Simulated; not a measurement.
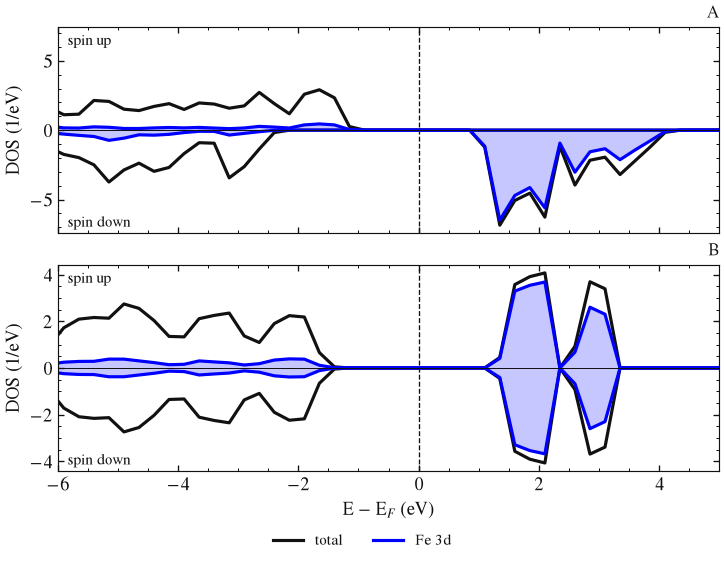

Spin-resolved densities of states of FeHO₂, space group Pmn2_1 (No. 31), 8 atoms in the cell, a structure borrowed from another compound, in two magnetic states on the same cell (spin down negative; each from its own Fermi level). Level of theory: DFT with r2SCAN, PAW plane waves, Ueff = 4.15 eV on Fe d, spin-polarised, 4×4×6 k mesh, 500 eV cutoff, Gaussian smearing of 0.053 eV.

> Which panel is which state: antiferromagnetic and ferromagnetic?

A is ferromagnetic (net moment 10.0 μB, local moments 10.0 μB in all, gap 2.02 eV); B is antiferromagnetic (net moment 0.0 μB, local moments 9.1 μB in all, gap 2.59 eV). Unequal spin channels mark a net moment; equal ones mean that moments cancel or are absent.

> Which of these states is lowest in energy?

The antiferromagnetic one; the ferromagnetic state lies 48 meV an atom higher. Other orders weren't compared here.

The structure was built from a prototype or by substitution, so it need not be a known phase.

Timing: of two timed runs behind this (inputs of 8 atoms), the shorter took 77 s of wall time and the longer 1.7 min, on one thread (processor not recorded). Launch command: `dft run input.yaml --threads 1 --pin off --max-ram 2560MiB --backend cpu --events-out ev --progress --plain --runs-dir out`. The program was a development build.
